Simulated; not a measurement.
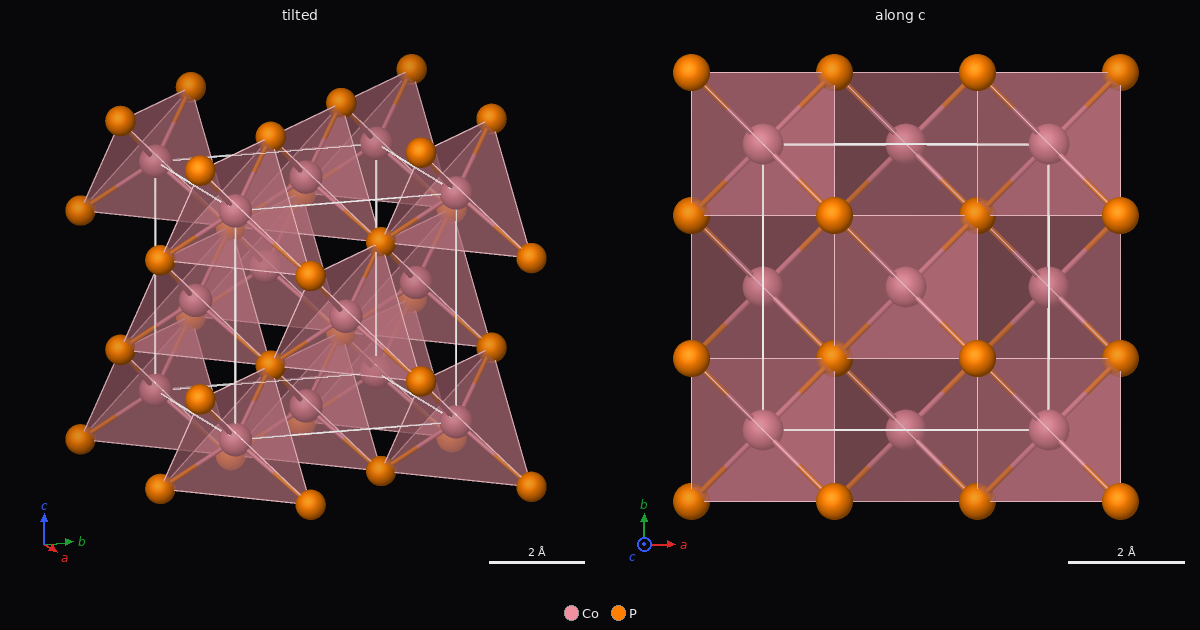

The figure gives a polyhedral picture of the atoms, viewed slightly off an axis and along the c axis. Atoms at the boundary of the conventional unit cell (the box) are drawn once for each face, edge or corner they touch. Some atoms of the next cells are drawn as well.

CoP, zinc blende (sphalerite type), space group F-43m (No. 216), a = 4.969 Å, b = 4.969 Å, c = 4.969 Å, α = 90.00°, β = 90.00°, γ = 90.00°. The model was built from a structure type filled with these elements by a generator (whether the compound takes this form wasn't checked). Earlier steps of the study, as a rule a relaxation of our own, may have changed the cell and positions, so they can lie some per cent off the listed ones. It went into a calculation with the program.

This one geometry was computed with an electronic-structure code (DFT, plane waves, PAW) at five levels of theory: PBEsol, PBE, r2SCAN, PBE with spin-orbit coupling and LDA.

> Which level gives the highest pressure at this volume, and what does that say about its equilibrium volume?

Highest: PBE (0.0 GPa) and PBE with spin-orbit coupling (0.0 GPa), which points to the largest equilibrium volume. Lowest, with the smallest volume: LDA (-8.8 GPa). Levels within 0.5 GPa of each other can't be told apart.

> How does the band gap change with the level of theory?

All levels give a metal.

> Collect the results in a table.

| level | cutoff (eV) | k-mesh of the run's cell | gap (eV) | pressure (GPa) |
| --- | --- | --- | --- | --- |
| PBEsol | 420 | 12×12×12 | metal | -5.2 |
| PBE | 420 | 12×12×12 | metal | 0.0 |
| r2SCAN | 500 | 12×12×12 | metal | -2.8 |
| PBE with spin-orbit coupling | 420 | 12×12×12 | metal | 0.0 |
| LDA | 420 | 12×12×12 | metal | -8.8 |

Gaps are taken on the k-mesh, the band path or extra points of each run.

Wall-clock times with 2 atoms in the input: PBE single point, 1.4 s; LDA single point, 3.7 s; PBEsol single point, 3.8 s; r2SCAN single point, 24 s; PBE single point with spin-orbit coupling, 72 s. They ran on 2 threads of Arm Neoverse V2. Launch command: `dft run input.yaml --threads 2 --pin off --max-ram 2662MiB --backend cpu --events-out ev --progress --plain --runs-dir out`. The times give a sense of scale, and aren't a controlled comparison. The hosts were shared with other jobs. The program was a development build.
